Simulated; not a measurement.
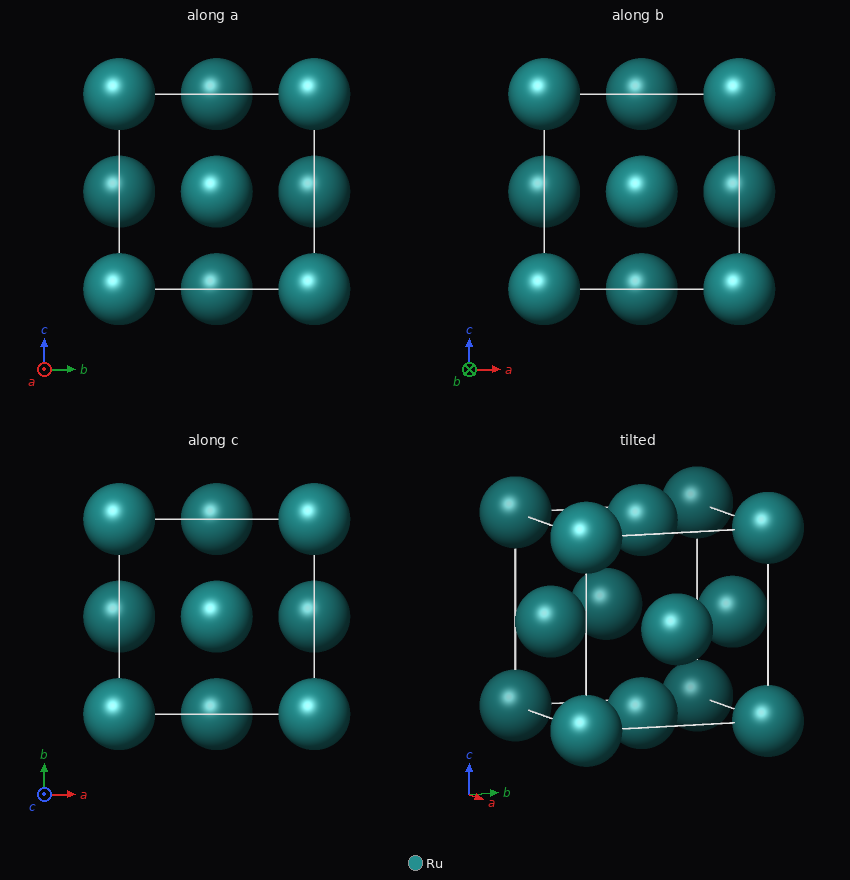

The crystal in a spheres-only representation, seen along the a axis, along the b axis, along the c axis and slightly off an axis. Lines trace the edges of the conventional unit cell.

Lattice parameters: a = 3.6277 Å, b = 3.6277 Å, c = 3.6277 Å, α = 90.000°, β = 90.000°, γ = 90.000°.

> Transcribe the picture into a CIF with its space group and independent sites.

```cif
data_structure
_symmetry_space_group_name_H-M 'F m -3 m'
_symmetry_Int_Tables_number 225
_cell_length_a 3.6277
_cell_length_b 3.6277
_cell_length_c 3.6277
_cell_angle_alpha 90.000
_cell_angle_beta 90.000
_cell_angle_gamma 90.000
_cell_volume 47.74
loop_
_atom_site_label
_atom_site_type_symbol
_atom_site_symmetry_multiplicity
_atom_site_Wyckoff_symbol
_atom_site_fract_x
_atom_site_fract_y
_atom_site_fract_z
_atom_site_occupancy
Ru1 Ru 4 a 0.0000 0.0000 0.0000 1
```

Starting structure: a structure type filled with this element by a generator (whether the element takes this form wasn't checked). Earlier steps of the study may have refined or changed the cell and positions. It was run through an electronic-structure code as a DFT input.

At this level of theory the cell isn't at rest (compressed, at 57 GPa), so its distances can differ from those at equilibrium, the more so the softer the solid.

A run of the r2SCAN equation of state behind this took 4.4 s on 2 threads of Intel Xeon 6975P-C (Granite Rapids), with a peak memory of 0.34 GiB. The command was `dft run input.yaml --threads 2 --pin off --max-ram 6144MiB --backend cpu --events-out ev --progress --plain --runs-dir out`. The host was shared, so the time is rough. The program was a development build.
